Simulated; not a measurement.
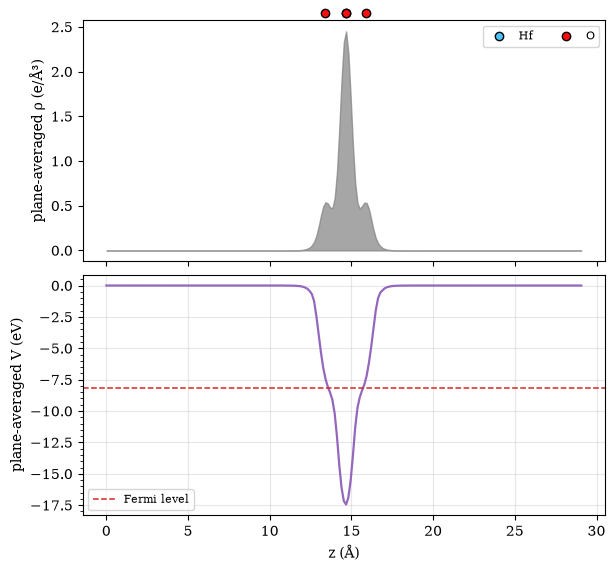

Figure 1: HfO3. Plane average of the electrostatic potential (local pseudopotential plus Hartree) felt by an electron and of the valence charge density (pseudo) across the slab. Circles mark the heights of the atoms.

A structure generated by program, which may or may not match a known phase.

All numbers below come from DFT PBE, scalar-relativistic, plane waves, PAW.

```xyz
4
Lattice="3.3492 0.0000 0.0000 0.0000 4.1174 0.0000 0.0000 0.0000 29.2072" Properties=species:S:1:pos:R:3 pbc="T T T"
Hf    0.0000    0.0000    8.4999
O     1.6746    0.0000    9.7462
O     0.0000    2.0587    8.4999
O     1.6746    0.0000    7.2539
```

**What is the work function?**

The potential is flat in the vacuum, 8.18 eV above the Fermi level; this is the work function, the same on both faces.

**How thick is the slab, and how wide the vacuum?**

The outermost nuclei are 2.5 Å apart, in 3 atomic planes; the rest of the cell's height, 26.7 Å, is vacuum.

Cost: the PBE cell relaxation behind this (4 atoms in its input) needed 2.2 min of wall time on one thread of Arm Neoverse V2, with a peak memory of 0.82 GiB. The host was shared with other jobs. The program was a development build.
